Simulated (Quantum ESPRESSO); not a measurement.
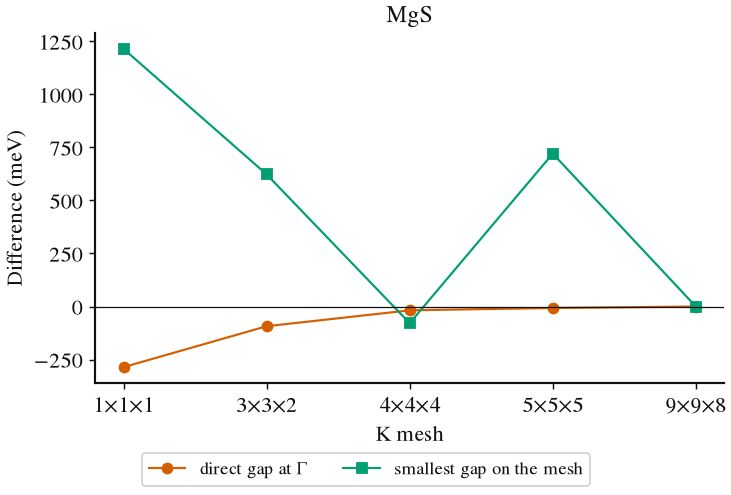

Gaps of MgS, space group P-6m2 (No. 187), 2 atoms in the cell (a = 3.611 Å, c = 3.305 Å (hexagonal axes)) as the k mesh is raised, all else fixed. The plot shows differences from the last run. Method: PBE, JTH 2.0 PBE, no spin polarisation, no spin-orbit coupling, 612 eV cutoff, Gaussian smearing of 0.14 eV (Quantum ESPRESSO 7.5).

> How well are these gaps converged with the k mesh?

The direct gap at Γ starts −286 meV from the last run and still moves by 7 meV in the last step, from 5×5×5 to 9×9×8. The smallest gap on the mesh also hangs on how near the points fall to the band edges: over the last three meshes it lies between 1.214 and 2.013 eV, so it isn't settled to 10 meV.

| k mesh | direct gap at Γ (eV) | smallest gap on the mesh (eV) |
| --- | --- | --- |
| 1×1×1 | 2.507 | 2.507 |
| 3×3×2 | 2.700 | 1.915 |
| 4×4×4 | 2.775 | 1.214 |
| 5×5×5 | 2.786 | 2.013 |
| 9×9×8 | 2.793 | 1.292 |

LDA, GGA and most meta-GGA functionals understate gaps. The usual form of MgS is rocksalt.

Timing: 5 timed runs behind this (PBE single point; inputs of 2 atoms) took 2 to 48 s of wall time each (median 8.6 s), on one thread of Arm Neoverse V1. Launch command: `OMP_NUM_THREADS=1 pw.x -in pw.in > pw.out`. The hosts were shared, so the times are rough.
